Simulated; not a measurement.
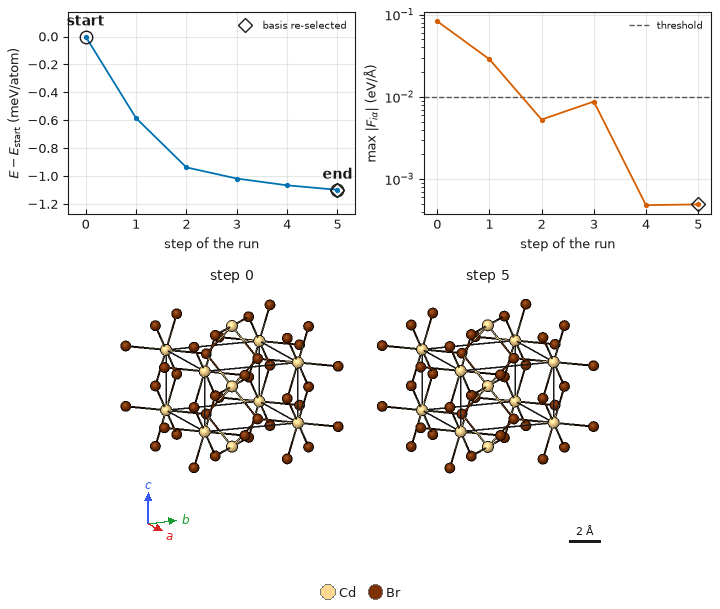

First and last geometry of a relaxation of crystalline CdBr$_{2}$ (built on the MgH2-136 type type), with the history of the run. A ball-and-stick model of the cell of the calculation, seen slightly off an axis.

All numbers below come from DFT, r2SCAN+rVV10, plane waves, PAW. (plane-wave cutoff 500 eV; k-point mesh 4 × 4 × 6; occupations fermi dirac; smearing width 0.03 eV; no spin polarisation; cell and atoms relaxed; force threshold 0.01 eV/Å; at most 120 steps)

**What do the curves and the structures tell?**

It converged. The energy falls by 1.1 meV per atom in 4 accepted moves (5 points after the start). The largest force component goes from 0.083 to 0.00049 eV/Å. The pressure goes from 0.46 to 0.00 GPa. At 1 point the geometry stayed and the basis and grid were re-selected for the new cell (energy shift of less than 0.05 meV per atom at most each time). The largest moves relative to the cell, 0.019 Å, are those of Br atoms. Cd stays in place. The drawn cell changes as follows: a = b 6.590 → 6.578 Å (−0.2 %), c 4.047 → 4.078 Å (+0.8 %); the volume changes by +0.4 %. Some distances before and after: Br–Cd 2.843 → 2.819 Å, Br–Cd 2.719 → 2.741 Å. The space group stays P4_2/mnm (No. 136).

Time and hardware: the r2SCAN+rVV10 relaxation behind this (6 atoms in its input) took 60 s on 2 threads of AMD EPYC 7R13 (Zen 3), with a peak memory of 1.2 GiB. Launch command: `dft run input.yaml --threads 2 --pin off --max-ram 20275MiB --backend cpu --events-out ev --progress --plain --runs-dir out`. The host was shared, and the program was a development build.
